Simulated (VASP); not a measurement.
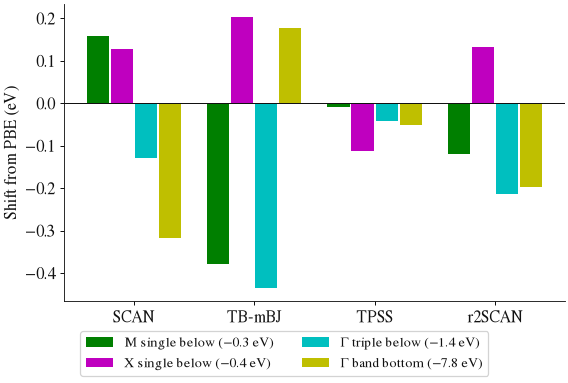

Levels near the Fermi level of simple cubic Au, space group Pm-3m (No. 221), 1 atom in the cell (cubic a = 2.748 Å), a metal, by five methods on one cell, as shifts from PBE. Each level is counted from the Fermi level of its run and named by k point, degeneracy (spin aside) and side; the legend gives its PBE energy; the band bottom is the lowest valence level above the core-like shells.

Q: Which method departs most from PBE, and how?

A: TB-mBJ: it moves M single below by −0.38 eV, X single below by +0.20 eV, Γ triple below by −0.43 eV and Γ band bottom by +0.18 eV.

Q: How does the occupied bandwidth compare?

A: The Fermi level lies 7.75 eV (PBE), 8.07 eV (SCAN), 7.57 eV (TB-mBJ), 7.80 eV (TPSS) and 7.95 eV (r2SCAN) above the band bottom.

```csv
method,M single below (eV),X single below (eV),Γ triple below (eV),Γ band bottom (eV)
PBE,−0.30,−0.42,−1.44,−7.75
SCAN,−0.14,−0.29,−1.57,−8.07
TB-mBJ,−0.68,−0.22,−1.88,−7.57
TPSS,−0.31,−0.53,−1.48,−7.80
r2SCAN,−0.42,−0.29,−1.66,−7.95
```

Settings. PBE: VASP PAW PBE potentials, release 64 (Au), 10×10×10 k mesh, 520 eV cutoff, Fermi-Dirac smearing of 0.05 eV (VASP 6.6.1). SCAN: VASP PAW PBE potentials, release 64 (Au), 10×10×10 k mesh, 520 eV cutoff, Fermi-Dirac smearing of 0.05 eV (VASP 6.6.1). TB-mBJ: VASP PAW PBE potentials, release 64 (Au), 10×10×10 k mesh, 520 eV cutoff, Fermi-Dirac smearing of 0.05 eV (VASP). TPSS: VASP PAW PBE potentials, release 64 (Au), 10×10×10 k mesh, 520 eV cutoff, Fermi-Dirac smearing of 0.05 eV (VASP 6.6.1). r2SCAN: VASP PAW PBE potentials, release 64 (Au), 10×10×10 k mesh, 520 eV cutoff, Fermi-Dirac smearing of 0.05 eV (VASP). No run carries moments or holds spin-orbit coupling.

Spin-orbit coupling is left out, which matters for Au. The cell was built by a generator and needn't be a form met in nature. SCAN, TB-mBJ, TPSS and r2SCAN: the PAW data sets were made with another functional. TB-mBJ: this is a model potential built to give gaps, with no total energy. The Fermi levels are those of this mesh and smearing.

Wall times: PBE single point, 6.1 s; r2SCAN band structure, 40 s; TPSS band structure, 49 s; SCAN band structure, 57 s; TB-mBJ band structure, 64 s. They ran on one MPI rank of Intel Xeon Platinum 8375C (Ice Lake) or Intel Xeon Platinum 8488C (Sapphire Rapids). Launch command: `mpirun -np 1 vasp_std > vasp.out`. This isn't a like-for-like benchmark. The hosts were shared with other jobs, which can slow a run.
